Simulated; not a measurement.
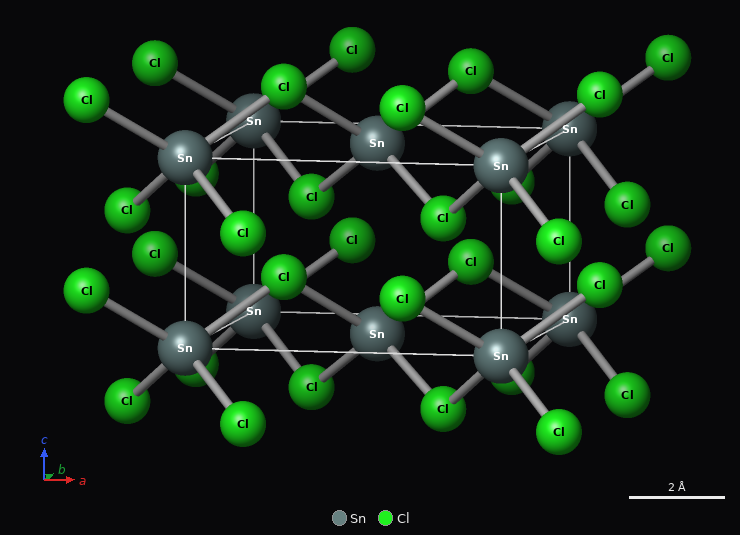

The image is a ball-and-stick drawing of a crystal, viewed slightly off an axis. The conventional unit cell is outlined; an atom on or near a face, edge or corner is repeated at each equivalent position. Atoms just outside the outline that bond to atoms inside are added. Cell: a = 6.82 Å, b = 6.82 Å, c = 4.05 Å, α = 90.00°, β = 90.00°, γ = 90.00°.

It derives from a random cell made by a generator, so it need not be a real form of the compound. Earlier steps of the study, as a rule a relaxation of our own, may have changed the cell and positions, so they can lie some per cent off the listed ones. It was run through an electronic-structure code as a DFT input.

Summary of the structure:

Its composition is SnCl2. The symmetry is that of P-42_1m (No. 113), on a primitive tetragonal lattice. Cell content 2 Sn, 4 Cl; Z = 2. Sn sits among four Cl in a distorted tetrahedral arrangement at about 2.8 Å. Cl is coordinated by two Sn in a bent arrangement at about 2.8 Å. The contacts within bonding distance build SnCl2 layers parallel to (001).

Electronic-structure method: DFT PBE, scalar-relativistic, plane waves, PAW. Parameters: plane-wave cutoff 420 eV, a 4×4×8 k-point grid, Gaussian smearing of 0.02 eV, no spin polarisation.

How large a gap does the method give, if there is one?

A semiconductor at this level, with a gap of 0.73 eV, indirect.

How charged are the atoms, by the Bader scheme?

Sn +1.30 e; Cl -0.65 e.

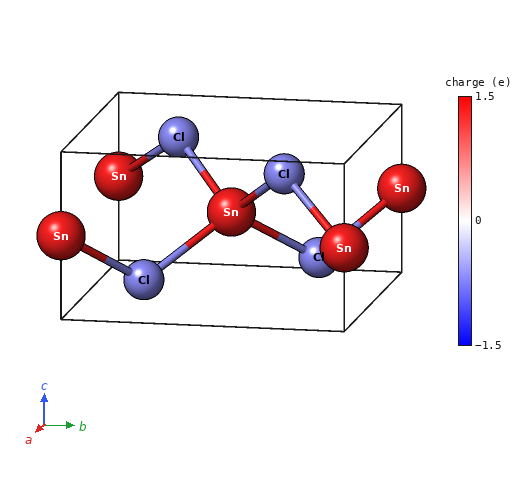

The atoms coloured by those charges. The run's cell of 6 atoms is drawn, so axes and origin can differ from the first picture.

Is this the optimised geometry for these settings?

Yes. All forces vanish to within 0.01 eV/Å. The pressure is 0.0 GPa, close to zero.

Time and hardware: the PBE single point behind this (6 atoms in its input) took 1.8 min (wall time) on one thread of Intel Xeon Platinum 8488C (Sapphire Rapids), with a peak memory of 0.81 GiB. The command was `dft run input.yaml --threads 1 --pin off --max-ram 2560MiB --backend cpu --events-out ev --progress --plain --runs-dir out`. The host was shared with other jobs. The program was a development build.
